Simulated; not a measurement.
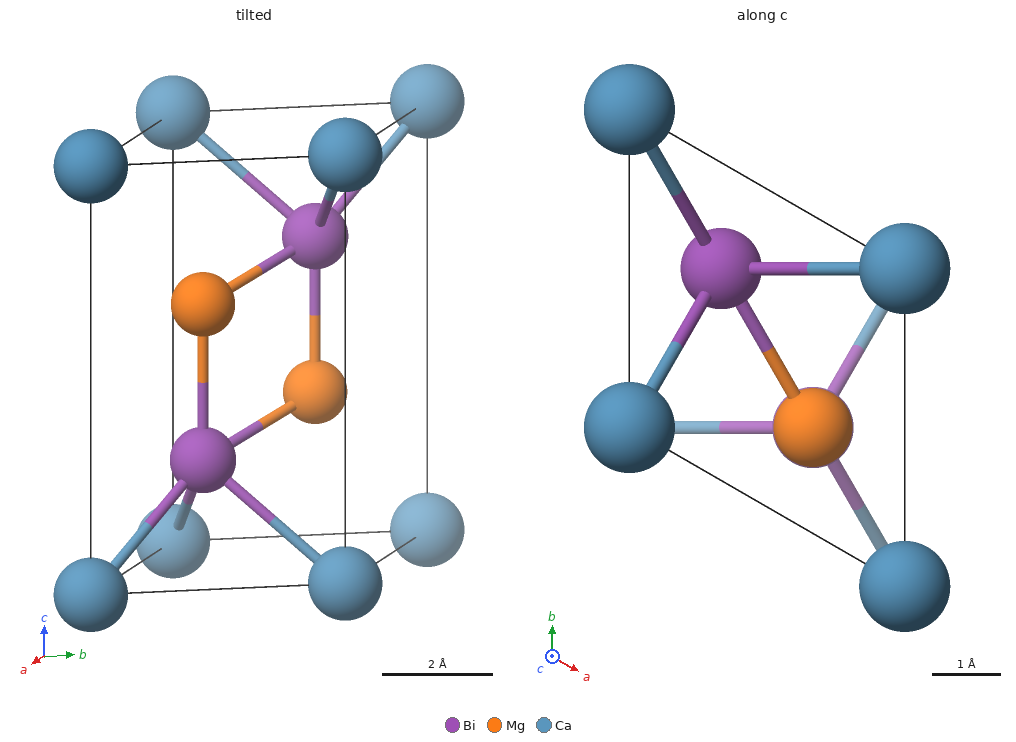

An orthographic ball-and-stick view of the structure, slightly off an axis and along the c axis. Thin lines show the conventional unit cell, with boundary atoms drawn in all their periodic places. Cell: a = 4.73 Å, b = 4.73 Å, c = 8.00 Å, α = 90.00°, β = 90.00°, γ = 120.00°.

The model is a generated cell, made by putting these elements into a known structure type (the compound may or may not exist in this form); its atoms and cell weren't optimised. A calculation with the program used it as input.

**Give a description of the structure.**

The formula is CaMg2Bi2. The symmetry is that of P-3m1 (No. 164), on a primitive hexagonal lattice. Among the common structure types it is CaAl₂Si₂ type. One cell contains 1 Ca, 2 Mg, 2 Bi, 5 atoms in all. Each Bi atom is coordinated by four Mg and three Ca (about 2.9 Å to Mg, 3.5 Å to Ca). The coordination shell of Mg holds four Bi in a tetrahedral arrangement at about 2.9 Å. Each Ca has six Bi in an octahedral arrangement at about 3.5 Å. With all bonds counted the structure is a three-dimensional framework. Leaving out the bonds to Ca, what remains is MgBi layers parallel to (001).

Method: DFT, PAW plane waves, r2SCAN; E_cut = 500 eV, k-points about 0.26 Å⁻¹ apart, Fermi-Dirac smearing of 0.016 eV, no spin polarisation.

**Metal or not?**

A semiconductor at this level, with a gap of 1.11 eV on the k-mesh.

**List the Bader charges.**

Ca +1.47 e; Mg +1.54 e; Bi -2.27 e.

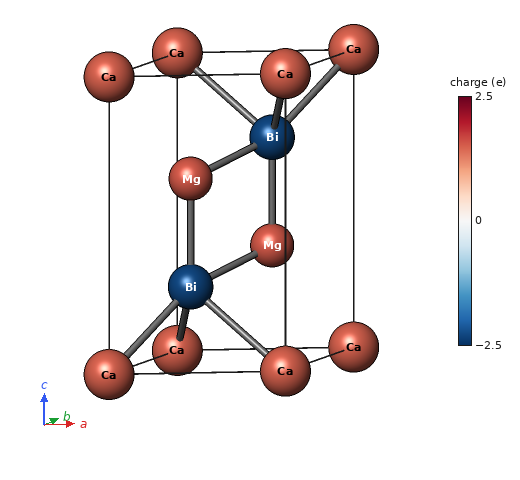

The atoms coloured by those charges. The run's cell of 5 atoms is drawn, so axes and origin can differ from the first picture.

**Is the structure relaxed at this level of theory?**

No. The largest force is 0.86 eV/Å, on Bi. The pressure is 0.0 GPa, close to zero. The stress isn't hydrostatic: its largest component is 0.7 GPa in size.

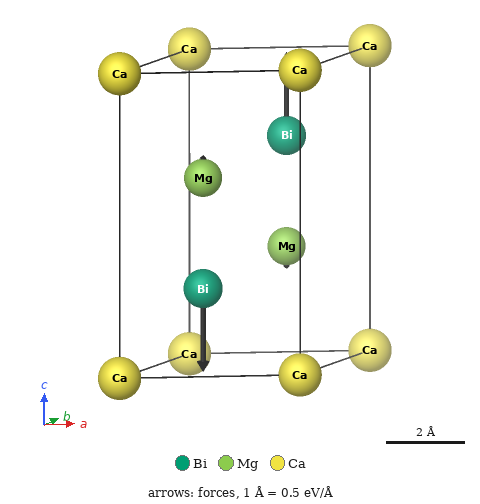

The forces as arrows. The run's cell of 5 atoms is drawn, so axes and origin can differ from the first picture.

Run time: the run behind this (5 atoms in its input) took 32 s on one thread (processor not recorded). The program was a development build.
